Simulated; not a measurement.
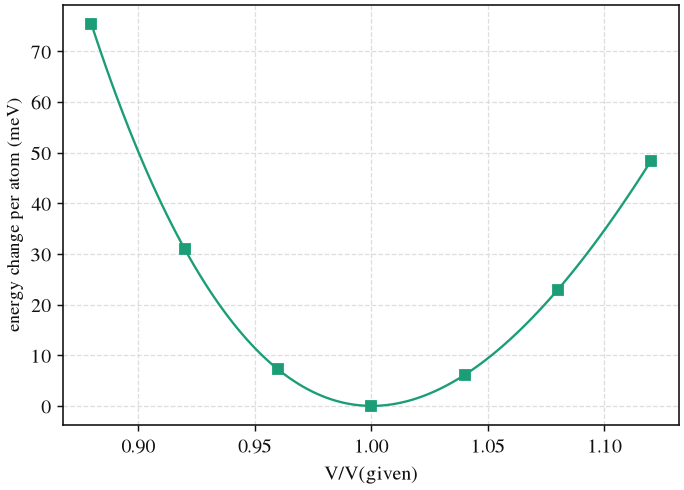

The picture above shows the energy change per atom against V/V(given).

Computed with an electronic-structure code: plane-wave DFT, scalar-relativistic PAW made under PBE with cores redone for the functional, no dispersion; the given relaxed cell is scaled uniformly, energy at zero smearing counts from the unscaled cell, pressure at the given Fermi-Dirac smearing is positive in compression. Level: PBEsol, no spin polarisation.

### For which of these solids was it computed?
A. Be, Fd-3m (No. 227), 14.5 Å³/atom
B. Ag, P6_3/mmc (No. 194), 16.7 Å³/atom
C. Al, Fm-3m (No. 225), 16.2 Å³/atom

C, Al: energy change per atom from 0.00 meV to 75.41 meV, V0 16.18 Å³/atom, B0 82 GPa. The others give: Ag, energy change per atom from 0 meV to 119 meV, V0 16.66 Å³/atom, B0 119 GPa; Be, energy change per atom from 0.00 meV to 34.59 meV, V0 14.46 Å³/atom, B0 45.7 GPa.

Time and hardware: 21 timed runs behind this (PBEsol equation of state) took 0.38 to 9 s of wall time each (median 0.64 s), on 2 to 4 threads (processor not recorded). The program was a development build.
